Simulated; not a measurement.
# LaN: density-of-states calculation (part 2 of 2)

Continued. System: LaN (8 atoms in the cell). Method: DFT with HSE06, PAW plane waves, no spin polarisation; cutoff 420 eV, 2×3×2 k-mesh, Gaussian smearing of 0.0531 eV. The structure is a generated one, with these elements put on the sites of a known structure type; it need not be a known phase.

Geometry of the input (Å; fractional positions):
```
7.8543  0.0000  0.0000
0.0000  3.7397  0.0000
0.0000  0.0000  5.6423
La 0.1801  0.2500  0.1136
La 0.3199  0.7500  0.6136
La 0.6801  0.2500  0.3864
La 0.8199  0.7500  0.8864
N  0.0303  0.2500  0.6087
N  0.4697  0.7500  0.1087
N  0.5303  0.2500  0.8913
N  0.9697  0.7500  0.3913
```

### What the program printed, continued
```
SCF iter   1: F=—  HF=-26549.654576 eV  |F-HF|=—  |Δ(HF+E_count)|=         —  Δρ=1.47e-3  dr2=1.12e-2  ethr=1.88e-4  ⟨swp⟩=7.5  Hψ=932  notcnv=0
preconditioner: auto → none  [insulator: Δε(μ)=0.073 eV  Ē_g=12.679 eV  σ=0.053 eV  W_gap=0.61  n_scr=38 (ndim 8)  ℏωp=21.6 eV  f_vac=0.000  D(μ)=6.70/eV (n_scr^D=56)]
SCF iter   2: F=—  HF=-26549.653875 eV  |F-HF|=—  |Δ(HF+E_count)|=   7.00e-4  Δρ=3.70e-4  dr2=1.71e-3  ethr=1.30e-5  ⟨swp⟩=5.6  Hψ=881  notcnv=0  defer=1
SCF iter   3: F=—  HF=-26549.653924 eV  |F-HF|=—  |Δ(HF+E_count)|=   4.91e-5  Δρ=1.66e-4  dr2=1.15e-3  ethr=4.72e-7  ⟨swp⟩=5.4  Hψ=875  notcnv=0
SCF iter   4: F=—  HF=-26549.659167 eV  |F-HF|=—  |Δ(HF+E_count)|=   5.24e-3  Δρ=4.58e-4  dr2=8.22e-4  ethr=9.09e-8  ⟨swp⟩=7.6  Hψ=1440  notcnv=0  defer=10
SCF iter   5: F=—  HF=-26549.659064 eV  |F-HF|=—  |Δ(HF+E_count)|=   1.03e-4  Δρ=1.36e-4  dr2=2.86e-4  ethr=9.09e-8  ⟨swp⟩=5.4  Hψ=888  notcnv=0  defer=1
SCF iter   6: F=-26549.659825 eV  HF=-26549.659911 eV  |F-HF|=8.63e-5  |Δ(HF+E_count)|=   8.47e-4  Δρ=2.13e-4  dr2=1.64e-4  ethr=5.59e-8  ⟨swp⟩=6.2  Hψ=1072  notcnv=0  defer=1
SCF 3 stopped early in 6 iterations: F = -26549.659825 eV  dr2 = 1.64e-4
  Residual-converged pass: ⟨swp⟩=4.9  Hψ=1112  notcnv=0  max |occ|·‖R‖ = 6.4e-6 eV (tolerance 6.7e-6 eV)  dr2=1.64e-4  dr2_onsite=1.94e-6  max |Δocc| = 2.0e-8
hybrid outer 2: dexx = +8.207e-3 eV, tail = 3.07e-3 eV, Δε = 1.00e-1 eV (about 1.22e-2 eV left of the loop's levels), ΔF = 2.60e-1 eV/Å (tail 1.35e-1)
Exchange kernel: α = 0.2500, screened, ω = 0.2079 Å⁻¹, Wigner–Seitz truncation, v(0) = 980.9771 eV·Å³, q-mesh 2×3×2, nearest image of the exchange supercell L = 11.22 Å, pair-density grid 40×20×30, without the augmentation charges, whose exchange is taken in its separable form by FFT convolution over the k-point mesh (sized by the pseudopotential files, 54×25×40 at the most), smooth part of the exact exchange by density-matrix convolution
Frozen-core exchange: fock
SCF iter   1: F=—  HF=-26549.660109 eV  |F-HF|=—  |Δ(HF+E_count)|=         —  Δρ=1.20e-4  dr2=5.14e-5  ethr=2.69e-6  ⟨swp⟩=8.1  Hψ=809  notcnv=0
preconditioner: auto → none  [insulator: Δε(μ)=0.125 eV  Ē_g=12.666 eV  σ=0.053 eV  W_gap=0.62  n_scr=38 (ndim 8)  ℏωp=21.6 eV  f_vac=0.000  D(μ)=5.56/eV (n_scr^D=44)]
SCF iter   2: F=—  HF=-26549.660107 eV  |F-HF|=—  |Δ(HF+E_count)|=   2.68e-6  Δρ=4.36e-5  dr2=2.68e-5  ethr=4.82e-8  ⟨swp⟩=5.0  Hψ=760  notcnv=0
SCF iter   3: F=—  HF=-26549.660195 eV  |F-HF|=—  |Δ(HF+E_count)|=   8.81e-5  Δρ=1.31e-4  dr2=6.46e-5  ethr=5.14e-9  ⟨swp⟩=5.9  Hψ=1232  notcnv=0  defer=2
SCF iter   4: F=—  HF=-26549.660187 eV  |F-HF|=—  |Δ(HF+E_count)|=   7.21e-6  Δρ=2.12e-5  dr2=6.88e-6  ethr=5.14e-9  ⟨swp⟩=5.6  Hψ=929  notcnv=0
SCF iter   5: F=—  HF=-26549.660203 eV  |F-HF|=—  |Δ(HF+E_count)|=   1.54e-5  Δρ=3.53e-5  dr2=5.11e-6  ethr=8.17e-10  ⟨swp⟩=6.6  Hψ=1090  notcnv=0  defer=8
SCF iter   6: F=—  HF=-26549.660202 eV  |F-HF|=—  |Δ(HF+E_count)|=   3.67e-7  Δρ=1.12e-5  dr2=3.34e-6  ethr=8.17e-10  ⟨swp⟩=3.9  Hψ=781  notcnv=0  defer=2
Mixer restart at iter 6: flushing history
SCF iter   7: F=—  HF=-26549.660210 eV  |F-HF|=—  |Δ(HF+E_count)|=   7.24e-6  Δρ=2.63e-5  dr2=2.48e-6  ethr=3.82e-10  ⟨swp⟩=6.2  Hψ=1007  notcnv=0  defer=9
SCF iter   8: F=—  HF=-26549.660213 eV  |F-HF|=—  |Δ(HF+E_count)|=   3.54e-6  Δρ=2.52e-5  dr2=1.55e-6  ethr=3.82e-10  ⟨swp⟩=6.1  Hψ=999  notcnv=0  defer=10
SCF iter   9: F=—  HF=-26549.660218 eV  |F-HF|=—  |Δ(HF+E_count)|=   5.19e-6  Δρ=7.21e-5  dr2=1.80e-5  ethr=3.82e-10  ⟨swp⟩=6.9  Hψ=1350  notcnv=0  defer=7  recentre
SCF iter  10: F=—  HF=-26549.660216 eV  |F-HF|=—  |Δ(HF+E_count)|=   2.83e-6  Δρ=6.38e-6  dr2=7.20e-8  ethr=3.82e-10  ⟨swp⟩=6.1  Hψ=1157  notcnv=0
SCF iter  11: F=—  HF=-26549.660216 eV  |F-HF|=—  |Δ(HF+E_count)|=   5.92e-8  Δρ=2.93e-6  dr2=2.66e-8  ethr=8.27e-11  ⟨swp⟩=6.0  Hψ=967  notcnv=0  defer=15
SCF iter  12: F=—  HF=-26549.660216 eV  |F-HF|=—  |Δ(HF+E_count)|=   1.96e-9  Δρ=1.03e-6  dr2=3.22e-9  ethr=3.86e-11  ⟨swp⟩=4.8  Hψ=710  notcnv=0  defer=18
SCF iter  13: F=-26549.660216 eV  HF=-26549.660216 eV  |F-HF|=2.55e-11  |Δ(HF+E_count)|=  2.40e-10  Δρ=1.42e-7  dr2=3.80e-11  ethr=4.75e-12  ⟨swp⟩=5.6  Hψ=871  notcnv=0  defer=12
SCF 4 converged in 13 iterations: F = -26549.660216 eV  dr2 = 3.80e-11
  Residual-converged pass: ⟨swp⟩=6.0  Hψ=1414  notcnv=0  max |occ|·‖R‖ = 9.3e-9 eV (tolerance 1.0e-8 eV)  dr2=4.52e-11  dr2_onsite=1.91e-12  max |Δocc| = 1.3e-11
hybrid outer 3: dexx = +1.917e-4 eV, tail = 3.22e-5 eV, Δε = 1.79e-2 eV (about 7.18e-4 eV left of the loop's levels), ΔF = 5.76e-3 eV/Å (tail 2.98e-3)
Exchange kernel: α = 0.2500, screened, ω = 0.2079 Å⁻¹, Wigner–Seitz truncation, v(0) = 980.9771 eV·Å³, q-mesh 2×3×2, nearest image of the exchange supercell L = 11.22 Å, pair-density grid 40×20×30, without the augmentation charges, whose exchange is taken in its separable form by FFT convolution over the k-point mesh (sized by the pseudopotential files, 54×25×40 at the most), smooth part of the exact exchange by density-matrix convolution
Frozen-core exchange: fock
SCF iter   1: F=—  HF=-26549.660219 eV  |F-HF|=—  |Δ(HF+E_count)|=         —  Δρ=3.51e-6  dr2=4.78e-8  ethr=2.05e-9  ⟨swp⟩=11.6  Hψ=914  notcnv=0
preconditioner: auto → none  [insulator: Δε(μ)=0.117 eV  Ē_g=12.665 eV  σ=0.053 eV  W_gap=0.57  n_scr=38 (ndim 8)  ℏωp=21.6 eV  f_vac=0.000  D(μ)=4.98/eV (n_scr^D=38)]
SCF iter   2: F=—  HF=-26549.660219 eV  |F-HF|=—  |Δ(HF+E_count)|=   5.64e-8  Δρ=5.61e-6  dr2=1.01e-7  ethr=4.63e-11  ⟨swp⟩=6.5  Hψ=1003  notcnv=0  defer=5
SCF iter   3: F=—  HF=-26549.660219 eV  |F-HF|=—  |Δ(HF+E_count)|=   6.83e-9  Δρ=3.75e-6  dr2=4.01e-8  ethr=4.63e-11  ⟨swp⟩=5.8  Hψ=884  notcnv=0  defer=7
SCF iter   4: F=—  HF=-26549.660219 eV  |F-HF|=—  |Δ(HF+E_count)|=   5.30e-9  Δρ=1.74e-6  dr2=1.03e-8  ethr=4.63e-11  ⟨swp⟩=5.0  Hψ=699  notcnv=0  defer=14
SCF iter   5: F=-26549.660219 eV  HF=-26549.660219 eV  |F-HF|=1.96e-10  |Δ(HF+E_count)|=  2.66e-10  Δρ=3.81e-7  dr2=2.81e-10  ethr=1.49e-11  ⟨swp⟩=5.1  Hψ=780  notcnv=0  defer=12
SCF 5 converged in 5 iterations: F = -26549.660219 eV  dr2 = 2.81e-10
  Residual-converged pass: ⟨swp⟩=4.4  Hψ=1077  notcnv=0  max |occ|·‖R‖ = 3.2e-7 eV (tolerance 3.3e-7 eV)  dr2=4.95e-10  dr2_onsite=1.56e-11  max |Δocc| = 1.8e-11
  greatest PAW one-centre occupation: 0.975 electrons in one spin orbital (limit 2), on the La atom at site 2 (counted from 0), in its partial waves of l = 0
```

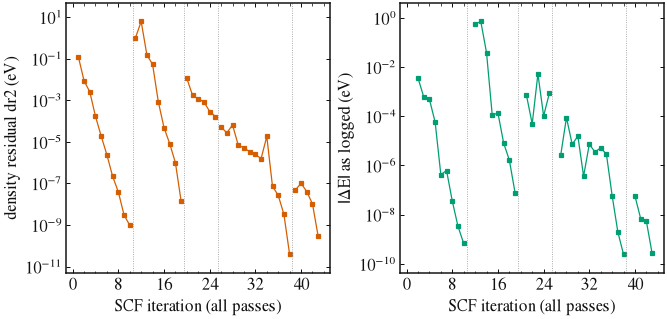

**Figure 1.** Convergence of the self-consistent field: density residual dr2 and size of the energy change against the SCF iteration. The run starts with a semilocal functional; after that each stretch between dotted lines is one SCF of the hybrid functional between two exact rebuilds of the exchange operator by the outer loop. Early passes are stopped at a loose threshold. The 5 passes take 5 to 13 iterations each, 43 in all.

```
hybrid outer 4: dexx = +1.683e-7 eV, tail = 4.09e-9 eV, Δε = 4.25e-4 eV (about 2.90e-5 eV left of the loop's levels), ΔF = 1.13e-4 eV/Å (tail 6.39e-5)
hybrid SCF converged: 4 outer / 33 inner (+10 warm-up), last move |dexx| = 1.68e-7 eV, tail = 4.09e-9 eV
Stability not checked: this state was not tested for a lower state beside it, because the functional holds exact exchange (a hybrid, or Hartree-Fock), whose exchange loop this test does not read (fock_operator; see scf.lower_state_search)
Free energy (F): -26549.660219 eV
Frozen-core exchange: fock
Harris-Foulkes:  -26549.660219 eV  (|F-HF|=1.96e-10)
Internal energy: -26549.653220 eV  (E = F + TS)
E sigma→0 (E₀):  -26549.656719 eV
Entropy (-TS):   -0.007000 eV (-0.875 meV/atom)
Fermi energy:    11.644141 eV
--- Per-component energies (eV) ---
  E_band       = -174.841937
  E_kinetic    = 1246.179709
  E_local      = -1744.004207  (includes V_loc(G=0)·N_el)
  E_nonlocal   = 553.067117
  E_hartree    = 527.694889
  E_xc         = -638.233768
  E_vxc        = -709.135484  (∫ρ·V_xc dr)
  E_exx        = -134.060761  (= α·E_x^exact, valence–valence)
  E_paw        = -22194.957606  (= ΣΔE_a)
  E_vpaw       = -308.217247  (= ΣTr[D̂ρ^β])
  E_aug_tail   = 0.000319  (compensation charges beyond the density's cutoff)
  E_ewald      = -4164.570083
  E_core_change = -0.768836  (= ΣΔE_core)
  E_smearing   = -0.007000  (= −TS)
  E_closure    = 0.000008  (closes the sum)
  Σ components = -26549.660219   (vs F -26549.660219, Δ=0.00e0)
--- Forces (eV/Å), atoms counted from 1 ---
  atom   1  La     0.52492458    -0.00000000     1.10343651
  atom   2  La    -0.52492458    -0.00000000     1.10343651
  atom   3  La     0.52492458     0.00000000    -1.10343651
  atom   4  La    -0.52492458     0.00000000    -1.10343651
  atom   5  N      1.23666575     0.00000000     2.38433056
  atom   6  N     -1.23666575    -0.00000000     2.38433056
  atom   7  N      1.23666575     0.00000000    -2.38433056
  atom   8  N     -1.23666575    -0.00000000    -2.38433056
  max |Σ_I F_I| component: 2.22e-16 eV/Å
--- Stress (GPa, compression-positive) ---
      -29.295600       0.000000       0.000000
        0.000000      -0.960787      -0.000000
        0.000000      -0.000000     -15.051364
  P = ⅓ Tr σ = -15.1026 GPa (-151.026 kbar)
--- Band table (eV; the first three rows and the last of 8) ---
  k-point 0: bands = ["-24.4829", "-24.3591", "-24.2104", "-24.1223", "-7.8045", "-7.7250", "-7.7135", "-7.0601", "-6.8602", "-6.7478", "-6.6378", "-6.4441", "-6.3733", "-6.2438", "-6.2197", "-6.2126", "-4.6376", "-3.6236", "-1.8594", "-1.7253", "6.6273", "7.4848", "7.8271", "7.8820", "7.9760", "8.1281", "8.9514", "9.5043", "9.6194", "9.9459", "10.2050", "11.5164", "11.5341", "11.7175", "11.9469", "12.6633", "12.8906", "13.4904", "13.8075", "13.9201"]
  k-point 1: bands = ["-24.3488", "-24.3488", "-24.2419", "-24.2419", "-7.8676", "-7.8676", "-7.1603", "-7.1603", "-6.7279", "-6.7279", "-6.6243", "-6.6243", "-6.4310", "-6.4310", "-6.3613", "-6.3613", "-3.9440", "-3.9440", "-1.7377", "-1.7377", "7.2701", "7.2701", "7.6389", "7.6389", "8.0931", "8.0931", "8.8521", "8.8521", "9.3520", "9.3520", "10.7639", "10.7639", "11.9249", "11.9249", "12.7277", "12.7277", "13.6247", "13.6247", "13.9896", "13.9896"]
  k-point 2: bands = ["-24.3382", "-24.2652", "-24.1896", "-24.1552", "-7.6551", "-7.5454", "-7.3583", "-7.2900", "-7.2335", "-7.2282", "-6.9041", "-6.8363", "-6.6112", "-6.4954", "-6.4853", "-6.3967", "-3.7257", "-3.5335", "-2.7372", "-2.3383", "6.8390", "7.3135", "7.6865", "7.7620", "7.7979", "7.8799", "8.3857", "8.7196", "9.7694", "10.6331", "11.1380", "11.2874", "11.7288", "11.8740", "12.7160", "13.2666", "13.5595", "13.7541", "13.7934", "14.0533"]
  k-point 7: bands = ["-24.2629", "-24.2629", "-24.2107", "-24.2107", "-7.8480", "-7.8480", "-7.6433", "-7.6433", "-6.9928", "-6.9928", "-6.7020", "-6.7020", "-6.4449", "-6.4449", "-6.3808", "-6.3808", "-3.5390", "-3.5390", "-2.4683", "-2.4683", "6.8155", "6.8155", "7.5678", "7.5678", "8.0254", "8.0254", "8.5738", "8.5738", "10.5453", "10.5453", "10.5973", "10.5973", "12.4409", "12.4409", "12.4701", "12.4701", "13.4151", "13.4151", "13.9249", "13.9249"]
--- Löwdin populations: 8 sites ---
  site symbol       q [e]
     0     La     10.4313
     1     La     10.4313
     2     La     10.4313
     3     La     10.4313
     4      N      5.5194
     5      N      5.5194
     6      N      5.5194
     7      N      5.5194
  spilling = 0.003078 (of n_electrons = 64.000000)
--- Bader charges: 8 sites ---
  site symbol  charge [e]  shift [e]
     0     La      1.2965     0.0000
     1     La      1.2965     0.0000
     2     La      1.2965     0.0000
     3     La      1.2965     0.0000
     4      N     -1.2965     0.0000
     5      N     -1.2965     0.0000
     6      N     -1.2965     0.0000
     7      N     -1.2965     0.0000
  estimated error of the sums over rays = 5.7e-4 e
```

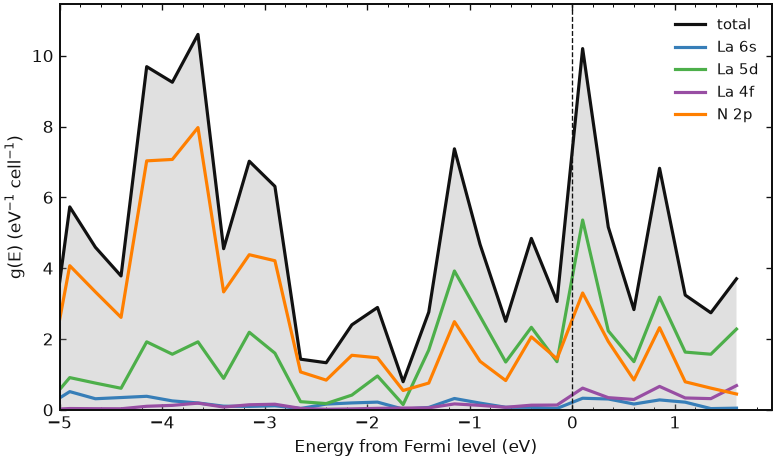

**Figure 2.** Density of states (projected on Löwdin-orthogonalised atomic shells), with energies from the Fermi level. There are states at the Fermi level: a metal at this level of theory. The curves stop near 1.6 eV above the Fermi level, where the computed bands end.

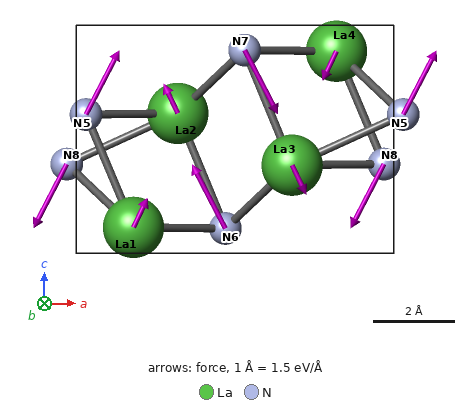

**Figure 3.** Forces on the atoms as pink arrows (ball-and-stick view of the cell of the calculation, along the b axis; atoms are numbered from 1 in the order of the input). The largest act on all 4 N atoms (2.69 eV/Å); all 4 La atoms (1.22 eV/Å). 

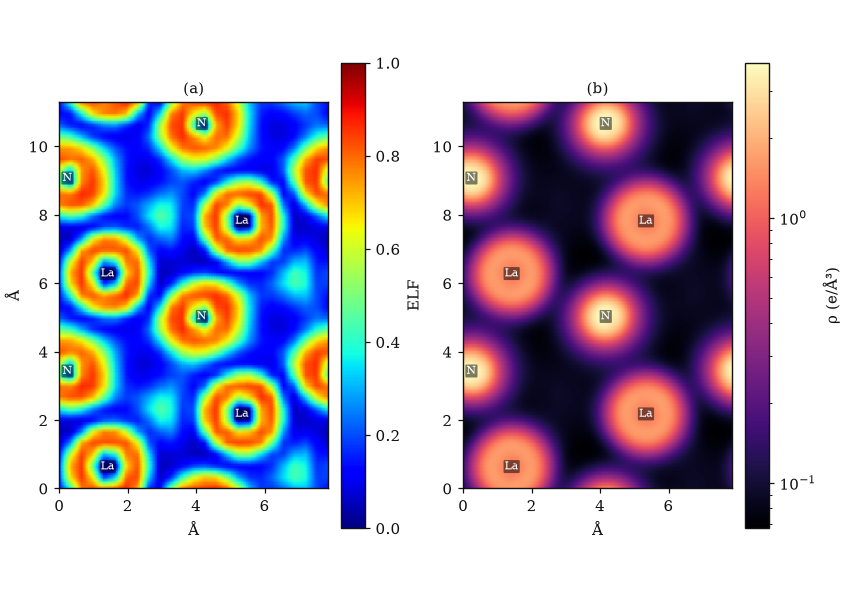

**Figure 4.** (a) electron localisation function; (b) valence pseudo-density on the plane of lattice vectors 1 and 3 of the input at fractional height 0.250 along vector 2, 1 × 2 cells, interpolated from points about 0.3 Å apart. The plane passes within 0.2 Å of La and N sites. The density in this plane falls to 0.068 e/Å³ at its lowest. The fields are smooth PAW fields, not the true ones close to the nuclei.

Cost: the run behind this (8 atoms in its input) took 91 s on 2 threads of Arm Neoverse V1, with a peak memory of 1.5 GiB. Launch command: `dft run input.yaml --threads 2 --pin off --max-ram 5120MiB --backend cpu --events-out ev --progress --plain --runs-dir out`. The host was shared with other jobs. The program was a development build.
